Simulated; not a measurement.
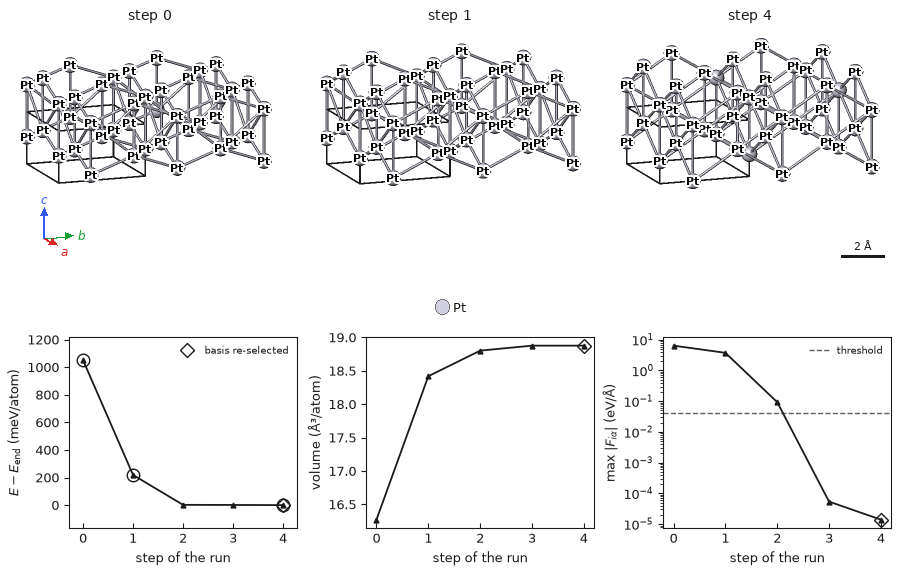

Frames of a relaxation of solid Pt (a generated structure, set up in P4mm) (coarse preliminary run), marked on the history of the run. The picture is a ball-and-stick view of the cell of the calculation, repeated 2 × 2 × 2 with one cell outlined, seen slightly off an axis.

Level of theory: DFT PBE, scalar-relativistic, plane waves, PAW.

The input:
```yaml
crystal:
  lattice:
    - [4.38566476, 0.0, 0.0]
    - [0.0, 4.38566476, 0.0]
    - [0.0, 0.0, 2.53817035]
  atoms:
    - { symbol: Pt, position: [0.0, 0.5, 0.82928887] }
    - { symbol: Pt, position: [0.5, 0.0, 0.82928887] }
    - { symbol: Pt, position: [0.0, 0.0, 0.52299982] }
basis:
  ecutwfc: 420
kpoints:
  mp_grid: { grid: [4, 4, 6] }
hamiltonian:
  xc: pbe
scf:
  occupations: { method: gaussian, width: 0.1 }
  lower_state_search: "off"
output:
  forces: true
  stress: true
  eigenvalues: true
relax:
  adjacent_minimum: "off"
  f_tol: 0.04
  max_steps: 70
  cell: { stress_tol: 0.4 }
```

Run as
```bash
dft run input.yaml --threads 1 --pin off --max-ram 2560MiB --backend cpu --events-out ev --progress --plain --runs-dir out
```

Describe the path.

After 3 accepted moves (4 points after the start) the energy has fallen by 1052 meV per atom. The largest force component goes from 6.4 to under 0.0001 eV/Å. The pressure goes from 65.65 to −0.04 GPa. The SCF was repeated once at an unchanged geometry on a basis and grid sized afresh for the cell, which shifted the energy by 1.4 meV per atom at most. Pt3 moves most relative to the cell: 0.36 Å along −c. The volume changes by +16.0 %, with a = b 4.386 → 4.532 Å (+3.3 %), c 2.538 → 2.758 Å (+8.7 %). Among the contacts that change: Pt1–Pt3 2.327 → 2.652 Å, Pt1–Pt1 2.538 → 2.758 Å, Pt1–Pt3 (another image) 2.812 → 2.652 Å. Among the angles between lasting bonds that change: Pt3–Pt1–Pt3 141.0° → 117.4°, Pt3–Pt1–Pt3 160.8° → 180.0°, Pt3–Pt1–Pt3 102.5° → 117.4°. The space group (tolerance 0.01 Å) goes from P4mm (No. 99) to P4/mmm (No. 123). Energy changes below include the shifts from bases selected anew. From step 0 to 1: Pt3 moves most (0.14 Å), volume +13.2 %, energy −833 meV per atom. From step 1 to 4: Pt3 moves most (0.21 Å), volume +2.5 %, energy −219 meV per atom.

```csv
step,"E − E(0), meV/atom","largest force component, eV/Å","pressure, GPa","volume, Å³/atom",note
0,0.00,6.4353,65.65,16.273,
1,-832.75,3.7568,12.40,18.420,
2,-1049.52,0.0930,0.92,18.803,
3,-1050.20,0.0001,-0.09,18.878,
4,-1051.55,0.0000,-0.04,18.878,"same geometry, new basis"
```

Limits of the set-up: the k-point mesh may be coarse for a cell with partly filled bands.

Time and hardware: the PBE cell relaxation behind this (3 atoms in its input) took 16 s of wall time on one thread of Arm Neoverse V2, with a peak memory of 0.34 GiB. The host was shared with other jobs. The program was a development build.
